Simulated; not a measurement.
**Ga2AsP: density, localisation and related maps**

Input

```
crystal:
  lattice:
    - [3.931328001, 0.0, 0.0]
    - [0.0, 3.931328001, 0.0]
    - [0.0, 0.0, 5.5531814462]
  atoms:
    - { symbol: P, position: [0.0, 0.0, 0.0] }
    - { symbol: Ga, position: [0.0, 0.5, 0.7585251816] }
    - { symbol: As, position: [0.5, 0.5, 0.5] }
    - { symbol: Ga, position: [0.5, 0.0, 0.2414748184] }
kpoints:
  mp_grid: { grid: [4, 4, 4] }
hamiltonian:
  xc: pbe
scf:
  occupations: { method: fixed }
  n_extra_bands: 5
output:
  forces: true
  stress: true
  eigenvalues: true
  write_density: true
  write_potential: true
  elf: true
  volumetric_format: npy
```

Command:

```sh
dft run input.yaml --threads 4 --pin off --max-ram 3686MiB --backend cpu --events-out ev --progress --plain --runs-dir out
```

Below, planes, directions and counts refer to the conventional cell (a = 3.93 Å, b = 3.93 Å, c = 5.55 Å, α = 90.00°, β = 90.00°, γ = 90.00°).

Space group P-4m2; started from the ordered alloy on zincblende lattice prototype, which need not be the ambient phase; computed pressure about 3 GPa in this cell.

The calculation used DFT, PBE, plane waves, PAW.

The density is the valence pseudo-density of a PAW calculation; it isn't the true density close to the nuclei.

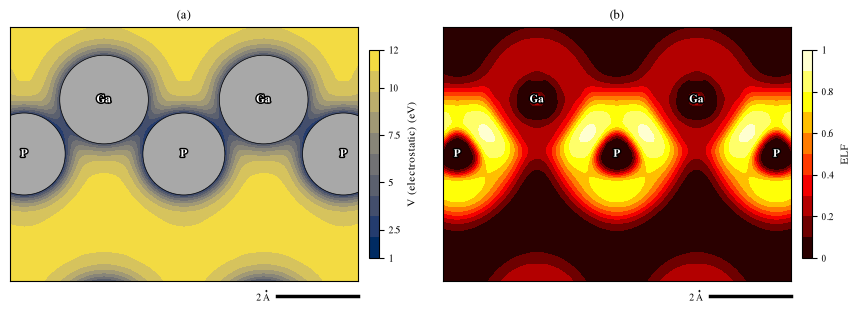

Figure 1. (a) electrostatic potential energy of an electron; (b) electron localisation function on the (010) plane of the conventional cell. Grey discs cover the atomic cores in the potential map.

**Read the bonding off the picture.**

The plane passes through P and Ga nuclei. Ga–P (2.38 Å): the ELF peaks at about 0.90 in the valence shell of P, 0.9 Å from its nucleus, and is about 0.75 at the midpoint. Outside the cores the potential energy rises away from the atoms and is highest about 2.4 Å from the nearest atoms; its zero is arbitrary.

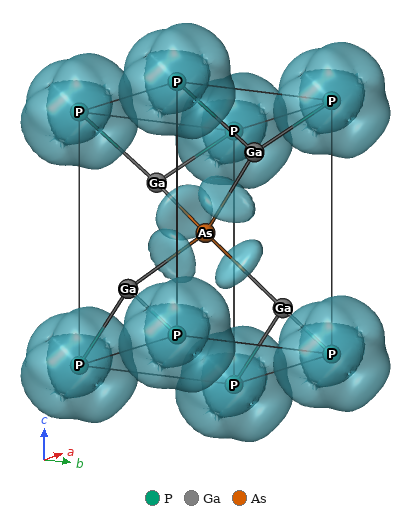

Figure 2. Isosurface of the ELF at 0.7 (cyan), seen at an oblique angle. Core shells and regions of very low density are left out. Sticks mark near contacts.

**Identify the bonds, lone pairs and shells in this picture.**

The surface consists of four regions between bonded As–Ga atoms (shared pairs) and one region on P in which the atom's valence shell and bonds are merged, counted in one cell of 4 atoms. Any copies at cell faces, edges or corners count once.


 Ga–As (2.43 Å): the ELF peaks at about 0.80 between the atoms; localised, covalent bonding.

**Does the calculation give a band gap?**

It is gapped, with a Kohn–Sham gap of 1.1 eV on the k-point mesh, an upper bound to the gap of this method.

The PBE single point behind this (4 atoms in its input) took 3.2 s of wall time on 4 threads of Arm Neoverse N1, with a peak memory of 0.37 GiB. The host was shared with other jobs. The program was a development build.
